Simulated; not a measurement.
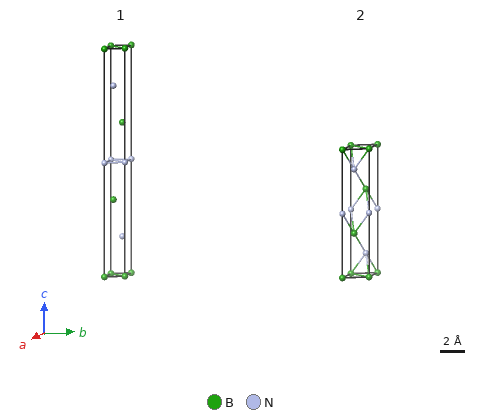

Two geometries of a crystal of BN (built on the CuPt (L1 type) (coarse preliminary run), drawn at one scale. One is the start of a relaxation, the other its converged end. The picture is a ball-and-stick view of the conventional cell (3 times the calculation's cell), seen slightly off an axis. Lengths and directions refer to the drawn axes.

Theory: DFT r2SCAN, scalar-relativistic, plane waves, PAW. Settings: plane-wave cutoff 500 eV; k-point mesh 12 × 12 × 12; occupations gaussian; smearing width 0.1 eV; no spin polarisation; cell and atoms relaxed; force threshold 0.04 eV/Å; at most 70 steps.

**Which of the two is the end point?**

Structure 1 is the relaxed one. Case: CuPt (L1_1) type (R-3m, No. 166). The energy falls by 714 meV per atom in 26 accepted moves (29 points after the start). All forces vanish by symmetry, so only the cell relaxes. The pressure goes from −32.72 to 0.02 GPa. The SCF was repeated 3 times at an unchanged geometry on a basis and grid sized afresh for the cell, which shifted the energy by 23.6 meV per atom at most. The atoms keep their places relative to the cell (all moves are under 0.005 Å). The volume changes by +4.5 %, with a = b 2.358 → 1.808 Å (−23.3 %), c 11.266 → 20.013 Å (+77.6 %). Among the contacts that change: B–N 2.319 → 3.495 Å, N–N 2.358 → 1.808 Å, B–B 2.358 → 1.808 Å. The space group stays R-3m (No. 166). The run took 2.7 min on 1 thread of Arm Neoverse V2, on a shared host, peak memory 0.37 GiB.
